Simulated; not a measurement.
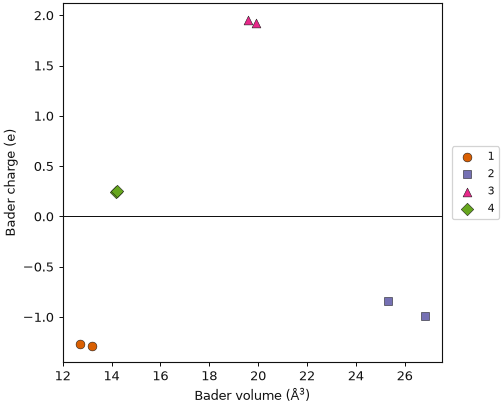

Bader charges of the atoms (positive: electrons lost), against the volumes of their basins.

System: LaCuSeO, space group P1 (No. 1), 8 atoms in the cell, a distorted cell; a = 3.92 Å, b = 4.06 Å, c = 9.19 Å, α = 89.40°, β = 88.37°, γ = 89.06°.

DFT with PBE, PAW plane waves, Ueff = 6.12 eV on Cu d, spin-polarised, 5×5×2 k mesh, 420 eV cutoff.

Which number is which element?

Answer. 1 is O; 2 is Se; 3 is La; 4 is Cu. The Bader charges are La +1.94 e, Cu +0.25 e, Se from −0.99 to −0.84 e and O −1.27 e.

The atoms aren't at rest in this cell (largest force 3.1 eV/Å), so the relaxed material can differ. The run started without moments. The cell is at 7 GPa in this functional.

Cost: the run behind this (8 atoms in its input) took 2.1 min of wall time on one thread (processor not recorded). The program was a development build.
